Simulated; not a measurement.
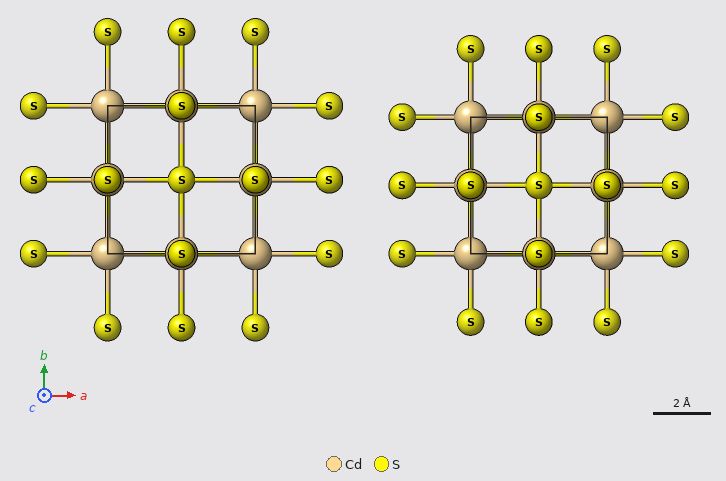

Two geometries of crystalline CdS (a generated structure, set up in Pm-3m) (coarse preliminary run), drawn at one scale. One is the start of a relaxation, the other its converged end. Style: ball-and-stick. Shown: the cell of the calculation, along the c axis.

The calculation used DFT PBE, scalar-relativistic, plane waves, PAW. Settings: plane-wave cutoff 420 eV; k-point mesh 4 × 4 × 4; occupations gaussian; smearing width 0.1 eV; no spin polarisation; cell and atoms relaxed; force threshold 0.04 eV/Å; at most 70 steps.

Which geometry has the lower energy?

Answer. The left one is the relaxed one. No atom moves by more than 0.005 Å relative to the cell. The volume changes by +27.0 %, with a = b = c 4.855 → 5.258 Å (+8.3 %). Near-neighbour distances that change, for instance: Cd–S 2.428 → 2.629 Å. The space group stays Pm-3m (No. 221). Over 3 accepted moves (4 points after the start) the energy falls by 280 meV per atom. All forces vanish by symmetry, so only the cell relaxes. The pressure goes from 21.23 to 0.32 GPa. The SCF was repeated once at an unchanged geometry on a basis and grid sized afresh for the cell, which shifted the energy by 1.5 meV per atom at most.

Timing: the PBE cell relaxation behind this (6 atoms in its input) took 9.5 s (wall time) on one thread of Intel Xeon Gold 6455B (Sapphire Rapids), with a peak memory of 0.42 GiB. Launch command: `dft run input.yaml --threads 1 --pin off --max-ram 2048MiB --backend cpu --events-out ev --progress --plain --runs-dir out`. The host was shared, so the time is rough. The program was a development build.
